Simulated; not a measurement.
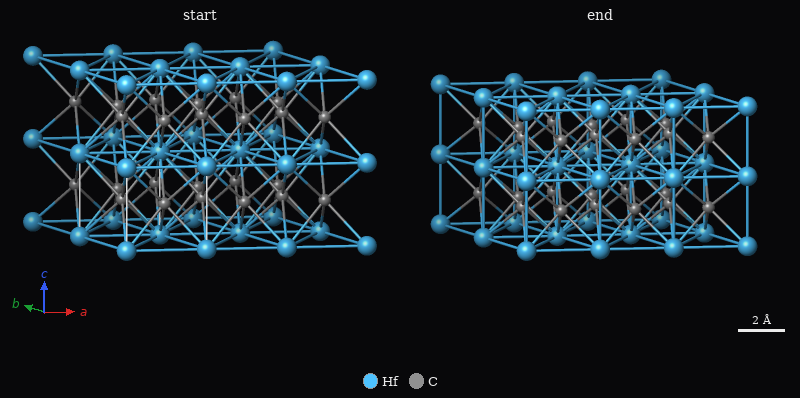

The structure of a crystal of HfC$_{2}$ (a generated structure, set up in P6/mmm) (coarse preliminary run) before (left) and after (right) a relaxation, at one scale.

A ball-and-stick model of the cell of the calculation, repeated 3 × 2 × 2 with one cell outlined, seen from a free direction.

These are results of DFT PBE, scalar-relativistic, plane waves, PAW, not measurements. Settings: plane-wave cutoff 420 eV; k-point mesh 6 × 6 × 4; occupations gaussian; smearing width 0.1 eV; no spin polarisation; cell and atoms relaxed; force threshold 0.04 eV/Å; at most 70 steps.

Summarise the run.

Answer. The atoms keep their places relative to the cell (all moves are under 0.005 Å). The drawn cell changes as follows: a = b 3.568 → 3.278 Å (−8.1 %), c 3.773 → 3.179 Å (−15.7 %); the volume changes by −28.9 %. Some distances before and after: Hf–Hf 3.773 → 3.179 Å, C–Hf 2.793 → 2.472 Å, Hf–Hf 3.568 → 3.278 Å. Among the angles between lasting bonds that change: Hf–C–Hf 85.0° → 80.0°, Hf–C–Hf 79.4° → 83.1°. The space group stays P6/mmm (No. 191). Over 5 accepted moves (7 points after the start) the energy falls by 676 meV per atom. All forces vanish by symmetry, so only the cell relaxes. The pressure goes from −36.41 to −0.33 GPa. The line search rejected the trial step at point 5 of the run, counted from 0. At 1 point the geometry stayed and the basis and grid were re-selected for the new cell (energy shift of 1.9 meV per atom at most each time). Cost: 25 s on 1 thread of Intel(R) Xeon(R) Processor @ 2.50GHz (Skylake/Cascade Lake), with other jobs on the host, peak memory 0.34 GiB.

Limits of the set-up: the k-point mesh may be coarse for a cell with partly filled bands.
